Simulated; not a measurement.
System: Rb (space group Fd-3m).

How it was computed, with an electronic-structure code: plane-wave DFT, scalar-relativistic PAW made under PBE with cores redone for the functional, no dispersion; the given relaxed cell is scaled uniformly, energy at zero smearing counts from the unscaled cell, pressure at the given Fermi-Dirac smearing is positive in compression. All runs: no spin polarisation.

- wave cutoff: 420 eV
- smearing width: 0.1 eV

Settings that differ: LDA: k mesh 7×7×7; PBEsol: k mesh 6×6×6; V(given) differs: LDA 117.59 Å³/atom, PBEsol 130.63 Å³/atom.

Predict the pressure against V/V(given), with one curve for each functional. The cases: LDA; PBEsol.

The fitted equilibrium volumes, smallest first, are LDA 119.6, PBEsol 130.8 Å³/atom. The fitted bulk moduli, smallest first, are PBEsol 1.09, LDA 1.28 GPa. For LDA, the pressure falls from 0.22 GPa at V/V(given) 0.88 to −0.11 GPa at 1.12, and changes sign near 1.02. For PBEsol, the pressure falls from 0.17 GPa at V/V(given) 0.88 to −0.10 GPa at 1.12, and changes sign near 1.00.

LDA:
```csv
V/V(given),pressure (GPa)
0.88,0.22
0.92,0.14
0.96,0.08
1.00,0.02
1.04,-0.03
1.08,-0.07
1.12,-0.11
```

PBEsol:
```csv
V/V(given),pressure (GPa)
0.88,0.17
0.92,0.10
0.96,0.05
1.00,0.00
1.04,-0.04
1.08,-0.07
1.12,-0.10
```

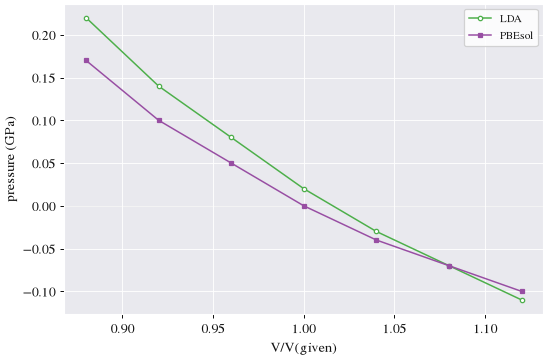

Cost: 14 timed runs behind this (inputs of 2 atoms) took 1.1 to 1.9 s of wall time each (median 1.5 s), on 2 threads of Intel Xeon Platinum 8259CL (Skylake/Cascade Lake) or Intel Xeon Platinum 8559C (Emerald Rapids). The hosts were shared, and the program was a development build.
